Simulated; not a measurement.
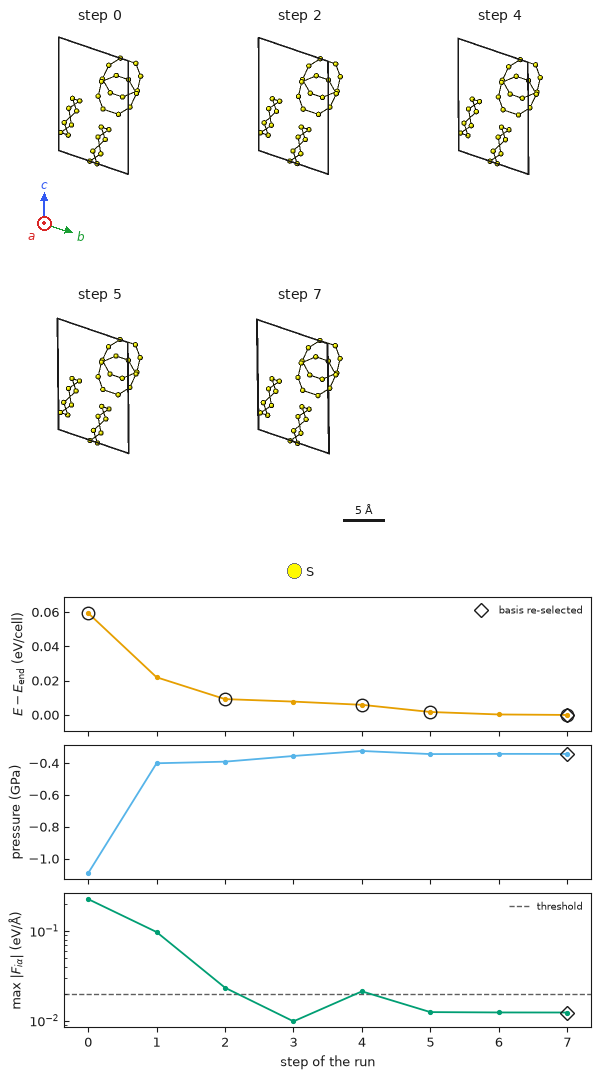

Frames of a relaxation of solid S (built on the alpha type), marked on the history of the run. Style: ball-and-stick. Shown: the reduced cell, along the a axis. Lengths and directions refer to the drawn axes.

All numbers below come from an electronic-structure code, DFT r2SCAN, scalar-relativistic, plane waves, PAW. (plane-wave cutoff 500 eV; k-point mesh 4 × 4 × 4; occupations gaussian; smearing width 0.05 eV; no spin polarisation; cell relaxed at fixed volume; force threshold 0.02 eV/Å; at most 40 steps)

**Describe the path.**

The largest moves relative to the cell, 0.11 Å, are those of S atoms. The drawn cell changes at constant volume: a = b 9.137 → 9.313 Å (+1.9 %), c 14.326 → 13.939 Å (−2.7 %), α 104.8° → 105.3°, β 104.8° → 105.3°, γ 101.4° → 102.3°. Some distances before and after: S–S 2.067 → 2.057 Å. The space group stays Fddd (No. 70). Over 6 accepted moves (7 points after the start) the energy falls by 59.5 meV per cell of the calculation. The largest force component goes from 0.23 to 0.012 eV/Å. The pressure goes from −1.09 to −0.34 GPa. At 1 point the geometry stayed and the basis and grid were re-selected for the new cell (energy shift of 0.3 meV per cell of the calculation at most each time). Energy changes below include the shifts from bases selected anew. From step 0 to 2: S atoms move most (0.03 Å), energy −50.2 meV per cell of the calculation. From step 2 to 4: S atoms move most (0.03 Å), energy −3.3 meV per cell of the calculation. From step 4 to 5: S atoms move most (0.05 Å), energy −4.2 meV per cell of the calculation. From step 5 to 7: S atoms move most (0.03 Å), energy −1.7 meV per cell of the calculation.

Time and hardware: a run of the r2SCAN fixed-volume relaxation behind this (32 atoms in its input) took 3.7 min (wall time) on 16 threads of AMD EPYC 7R43 (Zen 3), with a peak memory of 17 GiB. The command was `dft run input.yaml --threads 16 --pin off --max-ram 28672MiB --backend cpu --events-out ev --progress --plain --runs-dir out`. The host was shared, so the time is rough. The program was a development build.
